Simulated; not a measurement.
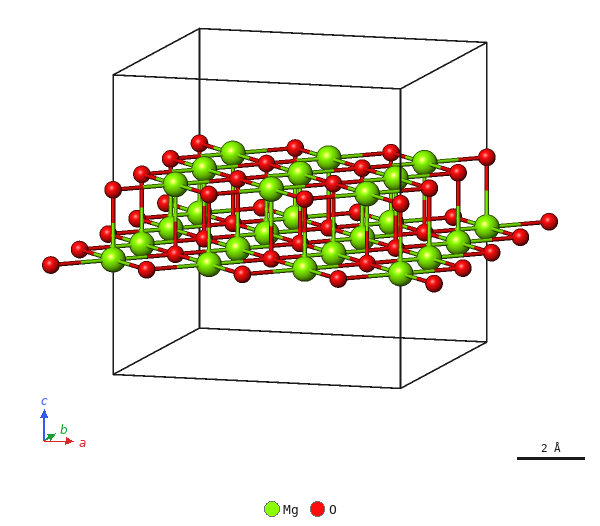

Fig. 1: The structure as given in the input (ball-and-stick view of the 3 × 3 repeat of the cell, with the vacuum cut short, seen slightly off an axis; bonded neighbours outside the cell are drawn too).

# Single-point calculation, with input and output: MgO

- system: MgO (slab, 4 atoms in the cell)
- method: DFT, PBE, all-electron LAPW, scalar-relativistic, no spin polarisation

Figures and captions count atoms from 1; the log counts them from 0 in places.

**The input**
```yaml
crystal:
  lattice:
    - [3.0079491106, 0.0, 0.0]
    - [0.0, 3.0079491106, 0.0]
    - [0.0, 0.0, 18.1269]
  atoms:
    - { symbol: Mg, position: [0.0, 0.0, 0.4413319097] }
    - { symbol: O, position: [0.5, 0.5, 0.4413319097] }
    - { symbol: Mg, position: [0.5, 0.5, 0.5586680903] }
    - { symbol: O, position: [0.0, 0.0, 0.5586680903] }
kpoints:
  mp_grid: { grid: [10, 10, 1] }
scf:
  occupations: { method: fermi_dirac, width: 0.02 }
hamiltonian:
  xc: pbe
  pseudopotentials: { kind: all_electron, lapw: { basis_error: 0.001 } }
output:
  forces: true
  stress: true
  eigenvalues: true
  populations: true
  dos: { projected: true, de: 0.2, e_range: [-14, 8] }
efield:
  axis: 3
  amplitude: 0
  dipole_correction: true
```

Run on 1 thread of Intel Xeon @ 2.50GHz (Skylake/Cascade Lake), 32 GiB of memory available, shared host.

Run as:
```bash
dft run input.yaml --threads 1 --pin off --max-ram 3584MiB --backend cpu --events-out ev --progress --plain --runs-dir out
```

**Output**
```
Mg: projections on atomic orbitals take those of the free atom 1s2 2s2 2p6 3s2, of charge +0.00 (hamiltonian.pseudopotentials.projection_atoms)
O: projections on atomic orbitals take those of the free atom 1s2 2s2 2p4, of charge +0.00 (hamiltonian.pseudopotentials.projection_atoms)
LAPW: plane waves up to 8.967 Å⁻¹, error target 1.0e-3 eV per atom; small_component_spin mean_spin; O in spheres of 1.046 Å, 8 of its electrons in bands, Dirac shells []; Mg in spheres of 1.081 Å, 10 of its electrons in bands, Dirac shells [] (how accurate: hamiltonian.pseudopotentials.lapw.basis_error, Limitations)
Engine: dft, x86_64-unknown-linux-gnu
Pseudopotentials: kind: all_electron
Pseudopotential: Mg, LAPW, valence charge 10, lapw/all_electron/scalar/gaussian/Mg, Koelling and Harmon's equation, gaussian nucleus
Pseudopotential: O, LAPW, valence charge 8, lapw/all_electron/scalar/gaussian/O, Koelling and Harmon's equation, gaussian nucleus
Functional definition: PBE
  parameter kappa = 0.804
  parameter beta = 0.06672455060314922
  exchange = pbe_x(kappa = kappa, mu = beta*pi^2/3)
  correlation = pbe_c(beta = beta)
Crystal: 4 atoms, lattice volume = 164.008 Å³
Basis set: ecut = 306.36570290487145 eV, 2031 PW (Γ), exchange–correlation at level 2
Bands: 22, of which v1, the nominal top of the filled ones, is band 18 counted from 1 (17 counted from 0)
Symmetry: 8 space group operations
k-points: 21 of 100
Non-local potential: Mg, projectors of the file, none
Non-local potential: O, projectors of the file, none
Initial density: superposition of atomic densities (neutral atoms: chi_scale 0, normalization atom)
Initial wavefunctions: plane waves of lowest kinetic energy (no species holds an atomic orbital)
Functional: x = pbe(κ = 0.804, μ = 0.2195149727645171), c = pbe(β = 0.06672455060314922)
iter 1 solved again at ethr=2.20e-2 eV; its pass at ethr=1.00e-1 eV (dr2=7.93e0 eV) is discarded
SCF iter   1: F=—  HF=-15009.016266 eV  |F-HF|=—  |Δ(HF+E_count)|=         —  Δρ=5.51e-2  dr2=7.91e0  ethr=2.20e-2  p=0.000 e·Å  D=2.62e-14 V/Å  ΔV_dip=-0.00 eV  dr2_dipole=1.19e-12  V_vac-E_F(+/−)=8.99/8.99 eV  ⟨swp⟩=2.0  Hψ=3109  notcnv=0
efield: sawtooth ramp at fractional position 0.9500 (placed from the atoms, in the widest stretch of the axis that holds none; the zero of the levels goes with the place), width 0.1000; the density the first Hamiltonian is built on has a dipole p = -0.000 e·Å; the dipole correction subtracts the counter field D = -2.22e-15 V/Å, which shifts the + side's vacuum level by +0.00 eV against the − side's; the planar-averaged density in the ramp window peaks in size at 2.4e-6 e/Å³
preconditioner: auto → Resta (q_TF=auto, 2.119 Å⁻¹)  ε∞=1.5  [insulator: Δε(μ)=6.755 eV  Ē_g=15.726 eV  σ=0.020 eV  W_gap=1.00  n_scr=24 (ndim 8)  ℏωp=11.6 eV  f_vac=0.652  D(μ)=0.00/eV (n_scr^D=0)  ε∞_Penn≈1.5  vacuum switching on, ρ_ref=1.8e-2 e/Å³]
iter 2 solved again at ethr=3.95e-4 eV; its pass at ethr=2.20e-2 eV (dr2=1.42e-1 eV) is discarded
SCF iter   2: F=—  HF=-15005.114968 eV  |F-HF|=—  |Δ(HF+E_count)|=    3.90e0  Δρ=1.28e-2  dr2=1.42e-1  ethr=3.95e-4  p=-0.000 e·Å  D=-5.60e-7 V/Å  ΔV_dip=0.00 eV  dr2_dipole=4.44e-12  V_vac-E_F(+/−)=3.85/3.85 eV  ⟨swp⟩=3.6  Hψ=2692  notcnv=0  defer=1
SCF iter   3: F=—  HF=-15004.365720 eV  |F-HF|=—  |Δ(HF+E_count)|=   7.49e-1  Δρ=1.11e-2  dr2=4.03e-1  ethr=3.95e-4  p=0.000 e·Å  D=2.78e-7 V/Å  ΔV_dip=-0.00 eV  dr2_dipole=1.57e-12  V_vac-E_F(+/−)=4.69/4.69 eV  ⟨swp⟩=4.0  Hψ=1683  notcnv=0
SCF iter   4: F=—  HF=-15004.326358 eV  |F-HF|=—  |Δ(HF+E_count)|=         —  Δρ=3.17e-3  dr2=4.83e-2  ethr=3.95e-4  p=-0.000 e·Å  D=-2.68e-6 V/Å  ΔV_dip=0.00 eV  dr2_dipole=1.70e-11  V_vac-E_F(+/−)=3.00/3.00 eV  ⟨swp⟩=4.2  Hψ=1724  notcnv=0  defer=2
the basis was enlarged: its passes take 935.9 KiB over the memory plan, 1 of 1 planned eigensolver slots
SCF iter   5: F=—  HF=-15004.307042 eV  |F-HF|=—  |Δ(HF+E_count)|=   1.93e-2  Δρ=9.03e-4  dr2=1.35e-3  ethr=1.34e-4  p=0.000 e·Å  D=3.36e-7 V/Å  ΔV_dip=-0.00 eV  dr2_dipole=8.08e-14  V_vac-E_F(+/−)=3.38/3.38 eV  ⟨swp⟩=3.7  Hψ=1637  notcnv=0
SCF iter   6: F=—  HF=-15004.305801 eV  |F-HF|=—  |Δ(HF+E_count)|=   1.24e-3  Δρ=2.88e-4  dr2=1.93e-4  ethr=3.76e-6  p=-0.000 e·Å  D=-8.04e-8 V/Å  ΔV_dip=0.00 eV  dr2_dipole=6.31e-13  V_vac-E_F(+/−)=3.39/3.39 eV  ⟨swp⟩=3.0  Hψ=1518  notcnv=0
SCF iter   7: F=—  HF=-15004.305683 eV  |F-HF|=—  |Δ(HF+E_count)|=   1.18e-4  Δρ=2.83e-5  dr2=5.35e-6  ethr=5.35e-7  p=-0.000 e·Å  D=-5.12e-7 V/Å  ΔV_dip=0.00 eV  dr2_dipole=7.90e-12  V_vac-E_F(+/−)=3.42/3.42 eV  ⟨swp⟩=3.0  Hψ=1463  notcnv=0
SCF iter   8: F=—  HF=-15004.305677 eV  |F-HF|=—  |Δ(HF+E_count)|=   5.80e-6  Δρ=6.35e-6  dr2=2.18e-7  ethr=1.49e-8  p=0.000 e·Å  D=1.10e-6 V/Å  ΔV_dip=-0.00 eV  dr2_dipole=2.79e-11  V_vac-E_F(+/−)=3.41/3.41 eV  ⟨swp⟩=3.0  Hψ=1461  notcnv=0
SCF iter   9: F=-15004.305677 eV  HF=-15004.305677 eV  |F-HF|=2.75e-8  |Δ(HF+E_count)|=   3.55e-8  Δρ=2.33e-6  dr2=1.47e-8  ethr=6.06e-10  p=-0.000 e·Å  D=-1.29e-6 V/Å  ΔV_dip=0.00 eV  dr2_dipole=3.42e-11  V_vac-E_F(+/−)=3.41/3.41 eV  ⟨swp⟩=3.0  Hψ=1450  notcnv=0
SCF 1 converged in 9 iterations: F = -15004.305677 eV  dr2 = 1.47e-8
```

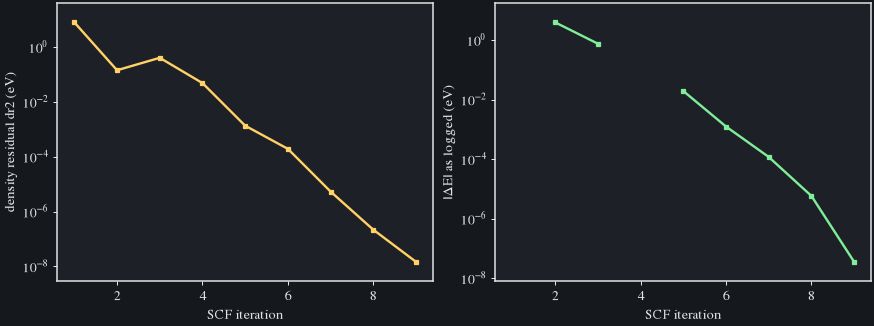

Fig. 2: Convergence of the self-consistent field: density residual dr2 and size of the energy change against the SCF iteration. The residual comes down, with one marked jump up, by a factor of about 3, at step 3.

```
SCF converged after 9 iterations
Free energy (F): -15004.305677 eV
Harris-Foulkes:  -15004.305677 eV  (|F-HF|=2.75e-8)
Internal energy: -15004.305677 eV  (E = F + TS)
E sigma→0 (E₀):  -15004.305677 eV
Fermi energy:    -0.484573 eV
Dipole field:    D = -0.000001 V/Å  (p = -0.000001 e·Å, saw-weighted, corrected)
Work function:   Φ+ = 3.4136 eV   Φ− = 3.4136 eV
Levels:          The Fermi level and band energies are counted from a zero that moves with the ramp; work functions are not
--- Per-component energies (eV) ---
  E_band       = -2930.347292
  E_kinetic    = 15004.648173
  E_xc         = -1364.424840
  E_efield     = 0.000000  (sawtooth field / dipole correction)
  E_electrostatic = -28644.529010  (all electrons and nuclei)
  E_smearing   = -0.000000  (= −TS)
  E_closure    = 0.000000  (closes the sum)
  E_atoms      = -14981.585866  (free atoms, spherical and without spin; not in F)
  Σ components = -15004.305677   (vs F -15004.305677, Δ=0.00e0)
  Basis errors (estimates in eV, not in F): energy 4.3e-4 per atom: plane waves 4.0e-4 (2.4e-4 summed), levels above the bands 2.7e-105, relativity 1.2e-7, radial functions 3.8e-5, core shells 2.8e-11; eigenvalues (radial functions only) 1.9e-6; not estimated: angular momenta, meshes, grids; target (lapw.basis_error) 1.0e-3; muffin-tin radii O 1.046 Å, Mg 1.081 Å
--- Forces (eV/Å), atoms counted from 1 ---
  atom   1  Mg     0.00000000     0.00000000     0.43545432
  atom   2  O     -0.00000000    -0.00000000    -0.44023191
  atom   3  Mg    -0.00000000    -0.00000000    -0.43538702
  atom   4  O      0.00000000     0.00000000     0.44020563
  max |Σ_I F_I| component: 4.10e-5 eV/Å
--- Stress (GPa, compression-positive) ---
       -3.633159       0.000000      -0.000000
        0.000000      -3.633159       0.000000
       -0.000000       0.000000       0.011249
  P = ⅓ Tr σ = -2.4184 GPa (-24.184 kbar)
--- Band table (eV; the first three rows and the last of 21) ---
  k-point 0: bands = ["-505.1448", "-505.1441", "-74.7976", "-74.7929", "-41.6365", "-41.6050", "-41.5112", "-41.5112", "-41.4989", "-41.4989", "-18.3507", "-17.5708", "-4.6064", "-3.0079", "-2.7018", "-2.7018", "-2.0282", "-2.0282", "1.0261", "1.9785", "2.9672", "3.8863"]
  k-point 1: bands = ["-505.1448", "-505.1441", "-74.7973", "-74.7928", "-41.6356", "-41.6057", "-41.5144", "-41.5105", "-41.5027", "-41.4987", "-18.2914", "-17.5425", "-4.5517", "-3.4125", "-2.6795", "-2.5520", "-2.4210", "-2.0373", "1.3348", "2.0909", "3.1559", "4.0349"]
  k-point 2: bands = ["-505.1448", "-505.1441", "-74.7964", "-74.7925", "-41.6330", "-41.6078", "-41.5225", "-41.5128", "-41.5084", "-41.4985", "-18.1267", "-17.4724", "-4.4699", "-4.1538", "-3.1482", "-2.6158", "-2.4187", "-2.0661", "2.0165", "2.4202", "3.6965", "4.4669"]
  k-point 20: bands = ["-505.1448", "-505.1441", "-74.7905", "-74.7905", "-41.6144", "-41.6143", "-41.5456", "-41.5456", "-41.5268", "-41.5268", "-17.1897", "-17.1894", "-5.1110", "-5.1110", "-3.7605", "-3.7605", "-2.6306", "-2.6303", "6.2635", "6.2636", "7.8912", "7.8912"]
--- Löwdin populations: 4 sites ---
  site symbol       q [e]
     0     Mg     10.4609
     1      O      9.3660
     2     Mg     10.4609
     3      O      9.3659
  spilling = 0.008655 (of n_electrons = 40.000000)
```

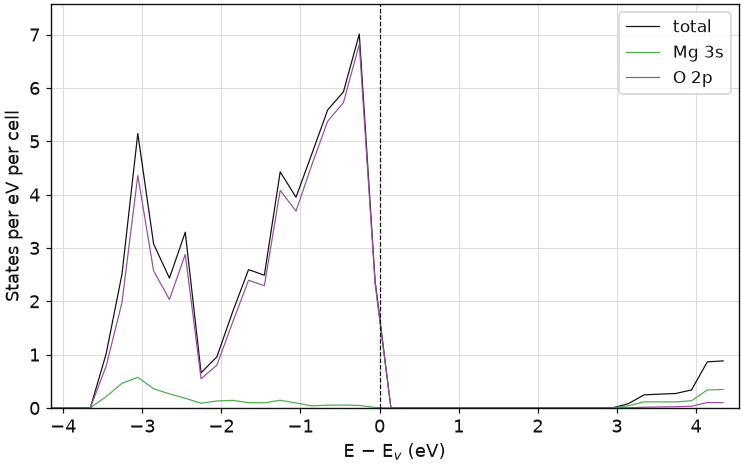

Fig. 3: Density of states (projected on atomic shells), with energies from the valence-band top. There is a gap of 3.05 eV on the k-point mesh.

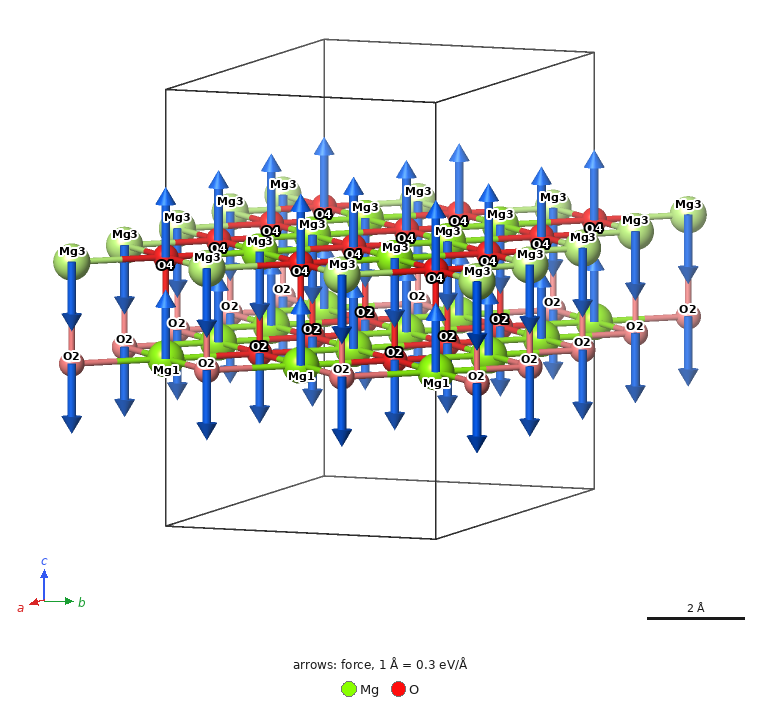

Fig. 4: Forces on the atoms as blue arrows (ball-and-stick view of the 3 × 2 repeat of the cell, with the vacuum cut short, seen slightly off an axis; neighbours outside the cell are drawn fainter; atoms are numbered from 1 in the order of the input). The largest act on O2, O4 (0.44 eV/Å); Mg1, Mg3 (0.44 eV/Å). The geometry is not a stationary point of this energy.

**Summary**

```csv
quantity,value
outcome,converged
electrons in bands,36
free energy,−15004.3057 eV
Fermi energy,−0.485 eV
gap on the k-point mesh,3.05 eV
largest force (length of the vector),0.440 eV/Å
wall time,48 s
peak memory,0.48 GiB
```
